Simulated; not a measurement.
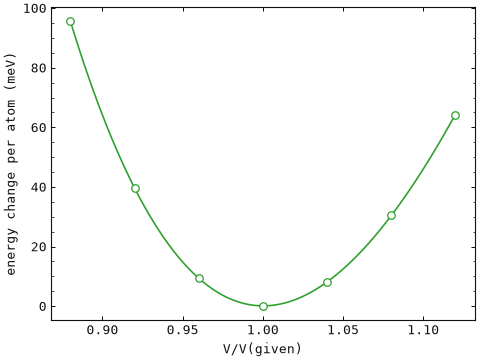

The plot gives the computed energy change per atom against V/V(given).

Computed with an electronic-structure code: plane-wave DFT, scalar-relativistic PAW made under PBE with cores redone for the functional, no dispersion; the given relaxed cell is scaled uniformly, energy at zero smearing counts from the unscaled cell, pressure at the given Fermi-Dirac smearing is positive in compression. Level: LDA, no spin polarisation.

**For which of these solids was it computed?**
A. V, P6/mmm (No. 191), 12.7 Å³/atom
B. In, P6/mmm (No. 191), 25.0 Å³/atom
C. As, Fm-3m (No. 225), 18.1 Å³/atom

C, As: energy change per atom from 0.00 meV to 95.57 meV, V0 18.15 Å³/atom, B0 95 GPa. The others give: V, energy change per atom from 0 meV to 136 meV, V0 12.69 Å³/atom, B0 204 GPa; In, energy change per atom from 0.00 meV to 69.38 meV, V0 24.96 Å³/atom, B0 47.4 GPa.

Timing: 21 timed runs behind this took 0.79 to 2.9 s of wall time each (median 1.2 s), on 2 threads of Arm Neoverse V1 (where recorded). Some hosts were shared, so the times are rough. The program was a development build.
